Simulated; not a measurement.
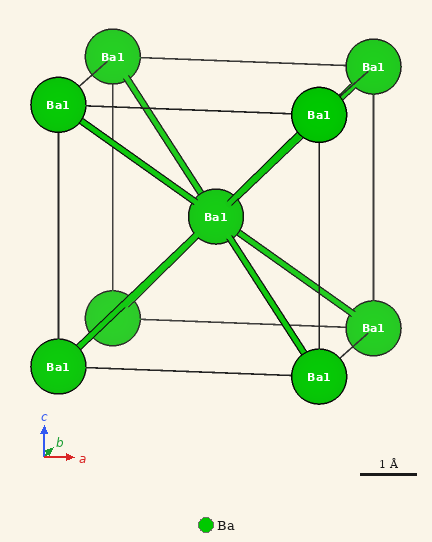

The structure as given in the input (ball-and-stick view of the cell 2 times as large as that of the calculation, set on its symmetry axes, seen slightly off an axis; atoms are numbered from 1 in the order of the input). Near neighbours in the crystal (not all of them lie inside the picture): Ba has 8 Ba at 4.12 Å.

**Ba: a changed input and its effect**

System: Ba (Im-3m, 1 atom in the cell).
Method of run A: DFT, LDA (PW92), plane waves (150 eV) with PAW, scalar-relativistic, no spin polarisation.

Text and figures count atoms from 1; the logs count them from 0 in places.

## Input file, run A
```yaml
crystal:
  lattice:
    - [-2.3789385306, 2.3789385306, 2.3789385306]
    - [2.3789385306, -2.3789385306, 2.3789385306]
    - [2.3789385306, 2.3789385306, -2.3789385306]
  atoms:
    - { symbol: Ba, position: [0.0, 0.0, 0.0] }
hamiltonian:
  xc: lda
  pseudopotentials:
    kind: paw
    paw:
      Ba: "pseudopotentials/Ba.paw"
basis:
  ecutwfc: 150
  fft_grid_basis: typed
kpoints:
  mp_grid: { grid: [9, 9, 9], shift: [0, 0, 0] }
magnetization:
  spin_polarized: false
scf:
  occupations: { method: fermi_dirac, width: 0.1 }
  lower_state_search: "off"
output:
  stress: true
  write_density: true
  write_potential: true
  elf: true
  volumetric_format: npy
```

Launched with:
```bash
dft run input.yaml --threads 2 --pin off --max-ram 5120MiB --backend cpu --events-out ev --progress --plain --runs-dir out
```

Hardware: 2 threads of Arm Neoverse V1, 24 GiB of memory available, shared host.

## Output, shortened to warnings, some set-up lines, iterations and results (run A)
```
Warning: basis.ecutwfc = 150 eV is below the records' recommended 420 eV, and the density's cutoff is lower with it unless basis.ecutrho_ratio is high enough to keep the records' density cutoff: compare with a run at a higher cutoff
Warning: [file] the record states the generating functional pbe (its physics header spells it `PBE`), which answers neither for hamiltonian.xc's functional nor for the lda family's — results may be inconsistent (PPs are generated against a specific XC)
Basis set: ecut = 150 eV, 225 PW (Γ)
Symmetry: 48 space group operations
k-points: 35 of 729
Initial density: superposition of atomic densities (neutral atoms: chi_scale 0, normalization atom), corrected by the library's trained network
[...]
SCF iter   1: F=—  HF=-5777.536240 eV  |F-HF|=—  |Δ(HF+E_count)|=         —  Δρ=1.43e-2  dr2=3.04e-2  ethr=1.77e-3  ⟨swp⟩=5.1  Hψ=2058  notcnv=0
SCF iter   2: F=—  HF=-5777.525290 eV  |F-HF|=—  |Δ(HF+E_count)|=   1.09e-2  Δρ=7.79e-3  dr2=1.02e-2  ethr=3.04e-4  ⟨swp⟩=1.0  Hψ=595  notcnv=0
SCF iter   3: F=—  HF=-5777.520357 eV  |F-HF|=—  |Δ(HF+E_count)|=   4.93e-3  Δρ=3.03e-4  dr2=8.72e-5  ethr=1.02e-4  ⟨swp⟩=2.0  Hψ=481  notcnv=0
SCF iter   4: F=—  HF=-5777.520334 eV  |F-HF|=—  |Δ(HF+E_count)|=   2.32e-5  Δρ=1.12e-4  dr2=9.12e-6  ethr=8.72e-7  ⟨swp⟩=2.2  Hψ=451  notcnv=0
SCF iter   5: F=-5777.520333 eV  HF=-5777.520333 eV  |F-HF|=2.81e-8  |Δ(HF+E_count)|=   1.42e-6  Δρ=9.88e-6  dr2=3.73e-8  ethr=9.12e-8  ⟨swp⟩=2.6  Hψ=458  notcnv=0
SCF iter   6: F=-5777.520333 eV  HF=-5777.520333 eV  |F-HF|=1.01e-9  |Δ(HF+E_count)|=   2.73e-8  Δρ=1.72e-6  dr2=1.85e-9  ethr=3.73e-10  ⟨swp⟩=4.1  Hψ=1402  notcnv=0
SCF 1 converged in 6 iterations: F = -5777.520333 eV  dr2 = 1.85e-9
SCF converged after 6 iterations
Free energy (F): -5777.520333 eV
Harris-Foulkes:  -5777.520333 eV  (|F-HF|=1.01e-9)
Internal energy: -5777.477103 eV  (E = F + TS)
E sigma→0 (E₀):  -5777.498718 eV
Entropy (-TS):   -0.043230 eV (-43.230 meV/atom)
Fermi energy:    6.925367 eV
--- Per-component energies (eV) ---
  E_band       = -71.638930
  E_kinetic    = 166.420149
  E_local      = -336.914897  (includes V_loc(G=0)·N_el)
  E_nonlocal   = 63.352611
  E_hartree    = 104.756931
  E_xc         = -165.386194
  E_vxc        = -133.930204  (∫ρ·V_xc dr)
  E_paw        = -5059.283790  (= ΣΔE_a)
  E_vpaw       = -40.080619  (= ΣTr[D̂ρ^β])
  E_aug_tail   = -0.000081  (compensation charges beyond the density's cutoff)
  E_ewald      = -550.704346
  E_core_change = 0.282516  (= ΣΔE_core)
  E_smearing   = -0.043230  (= −TS)
  E_closure    = -0.000000  (closes the sum)
  Σ components = -5777.520333   (vs F -5777.520333, Δ=0.00e0)
--- Stress (GPa, compression-positive) ---
        0.287287       0.000000       0.000000
       -0.000000       0.287287      -0.000000
       -0.000000       0.000000       0.287287
  P = ⅓ Tr σ = 0.2873 GPa (2.873 kbar)
```

The input of run B differs as follows (lines with − go, lines with + come):
```diff
-  ecutwfc: 150
+  ecutwfc: 420
-  occupations: { method: fermi_dirac, width: 0.1 }
+  occupations: { method: fermi_dirac, width: 0.03 }
```

What does this change do to the results?

The energy of run B (smearing taken to zero) is 2080.3 meV per atom lower, the joint effect of these numerical settings. The pressure goes from 0.29 to −0.05 GPa. The number of SCF iterations is the same. The plane waves at Γ go from 225 to 1055.

## Output, shortened to warnings, some set-up lines, iterations and results (run B)
```
Warning: [file] the record states the generating functional pbe (its physics header spells it `PBE`), which answers neither for hamiltonian.xc's functional nor for the lda family's — results may be inconsistent (PPs are generated against a specific XC)
Basis set: ecut = 420 eV, 1055 PW (Γ)
Symmetry: 48 space group operations
k-points: 35 of 729
Initial density: superposition of atomic densities (neutral atoms: chi_scale 0, normalization atom), corrected by the library's trained network
[...]
SCF iter   1: F=—  HF=-5779.581974 eV  |F-HF|=—  |Δ(HF+E_count)|=         —  Δρ=3.40e-3  dr2=3.24e-3  ethr=1.77e-3  ⟨swp⟩=8.4  Hψ=3234  notcnv=0
SCF iter   2: F=—  HF=-5779.581531 eV  |F-HF|=—  |Δ(HF+E_count)|=   4.43e-4  Δρ=1.87e-3  dr2=1.07e-3  ethr=3.24e-5  ⟨swp⟩=3.0  Hψ=814  notcnv=0
SCF iter   3: F=—  HF=-5779.581390 eV  |F-HF|=—  |Δ(HF+E_count)|=   1.41e-4  Δρ=2.69e-4  dr2=4.12e-5  ethr=1.07e-5  ⟨swp⟩=2.9  Hψ=536  notcnv=0
SCF iter   4: F=—  HF=-5779.581395 eV  |F-HF|=—  |Δ(HF+E_count)|=   4.91e-6  Δρ=5.14e-5  dr2=1.63e-6  ethr=4.12e-7  ⟨swp⟩=1.8  Hψ=347  notcnv=0
SCF iter   5: F=-5779.581395 eV  HF=-5779.581395 eV  |F-HF|=1.06e-10  |Δ(HF+E_count)|=   3.86e-7  Δρ=7.12e-6  dr2=1.76e-8  ethr=1.63e-8  ⟨swp⟩=2.1  Hψ=464  notcnv=0
SCF iter   6: F=-5779.581395 eV  HF=-5779.581395 eV  |F-HF|=3.09e-10  |Δ(HF+E_count)|=   2.52e-9  Δρ=1.15e-6  dr2=9.24e-10  ethr=1.76e-10  ⟨swp⟩=5.7  Hψ=1680  notcnv=0
SCF 1 converged in 6 iterations: F = -5779.581395 eV  dr2 = 9.24e-10
SCF converged after 6 iterations
Free energy (F): -5779.581395 eV
Harris-Foulkes:  -5779.581395 eV  (|F-HF|=3.09e-10)
Internal energy: -5779.576650 eV  (E = F + TS)
E sigma→0 (E₀):  -5779.579023 eV
Entropy (-TS):   -0.004746 eV (-4.746 meV/atom)
Fermi energy:    6.866972 eV
--- Per-component energies (eV) ---
  E_band       = -72.644369
  E_kinetic    = 167.609019
  E_local      = -339.802622  (includes V_loc(G=0)·N_el)
  E_nonlocal   = 60.434687
  E_hartree    = 106.088973
  E_xc         = -165.691994
  E_vxc        = -134.340485  (∫ρ·V_xc dr)
  E_paw        = -5057.792879  (= ΣΔE_a)
  E_vpaw       = -38.722423  (= ΣTr[D̂ρ^β])
  E_aug_tail   = -0.000002  (compensation charges beyond the density's cutoff)
  E_ewald      = -550.704346
  E_core_change = 0.282516  (= ΣΔE_core)
  E_smearing   = -0.004746  (= −TS)
  E_closure    = 0.000000  (closes the sum)
  Σ components = -5779.581395   (vs F -5779.581395, Δ=0.00e0)
--- Stress (GPa, compression-positive) ---
       -0.050456      -0.000000       0.000000
       -0.000000      -0.050456       0.000000
       -0.000000       0.000000      -0.050456
  P = ⅓ Tr σ = -0.0505 GPa (-0.505 kbar)
```

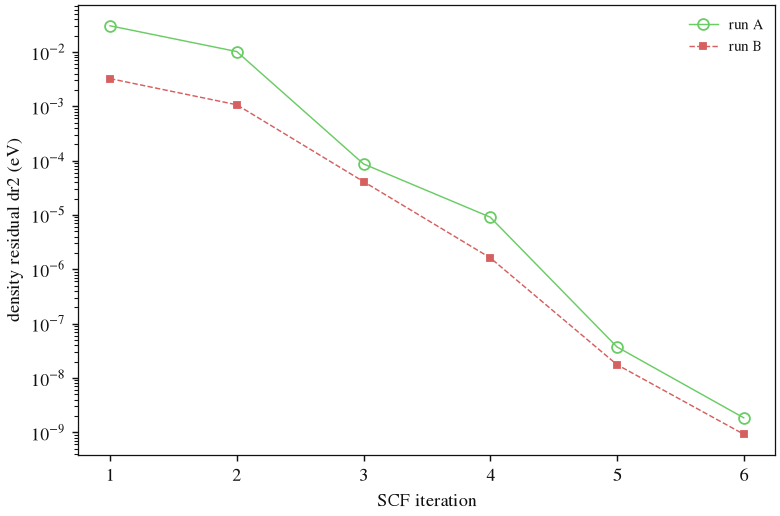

Convergence of the two runs: density residual dr2 against the SCF iteration. Run A takes 6 iterations in all, and run B takes 6.

## The two runs side by side

```tsv
quantity	run A	run B
outcome	converged	converged
free energy per atom (eV)	−5777.5203	−5779.5814
energy per atom, smearing taken to zero (eV)	−5777.4987	−5779.5790
pressure (GPa)	0.29	−0.05
SCF iterations	6	6
irreducible k-points	35	35
plane waves at Γ	225	1055
```

For run A: Warnings: the cutoff is below the recommended one; the PAW datasets were made with another functional. For run B: Warnings: the PAW datasets were made with another functional.

Time and hardware: of two timed runs behind this, the shorter took 0.47 s of wall time and the longer 0.95 s, on 2 threads of Arm Neoverse V1. The machines were shared with other jobs. The program was a development build.
